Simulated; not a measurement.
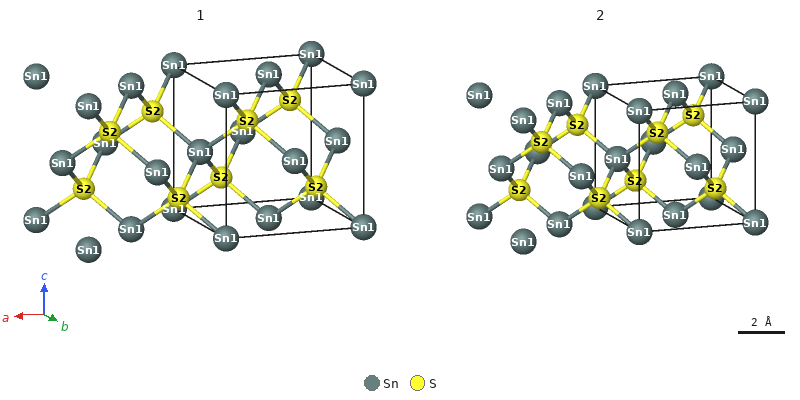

Two geometries of a crystal of SnS (built on the zincblende type), drawn at one scale. One is the start of a relaxation, the other its converged end. Style: ball-and-stick. Shown: the conventional cell (4 times the calculation's cell), repeated 2 × 1 × 1 with one cell outlined, from a free direction. Lengths and directions refer to the drawn axes.

Computed with DFT, PBE, plane waves, PAW. Settings: plane-wave cutoff 420 eV; k-point mesh 8 × 8 × 8; occupations fermi dirac; smearing width 0.02 eV; no spin polarisation; cell and atoms relaxed; force threshold 0.005 eV/Å.

**Which geometry has the lower energy?**

Structure 1 is the relaxed one. Over 7 accepted moves (9 points after the start) the energy falls by 2.428 eV per cell of the calculation. All forces vanish by symmetry, so only the cell relaxes. Pressure: 40.63 GPa at the start and 0.01 GPa at the end. The SCF was repeated twice at an unchanged geometry on a basis and grid sized afresh for the cell, which shifted the energy by 38.1 meV per cell of the calculation at most. No atom moves by more than 0.005 Å relative to the cell. The drawn cell changes as follows: a = b = c 5.506 → 6.526 Å (+18.5 %); the volume changes by +66.5 %. Near-neighbour distances that change, for instance: Sn1–S2 2.384 → 2.826 Å. The space group stays F-43m (No. 216). The run took 8.2 s on 2 threads of Arm Neoverse V2, with other jobs on the host, peak memory 0.35 GiB.
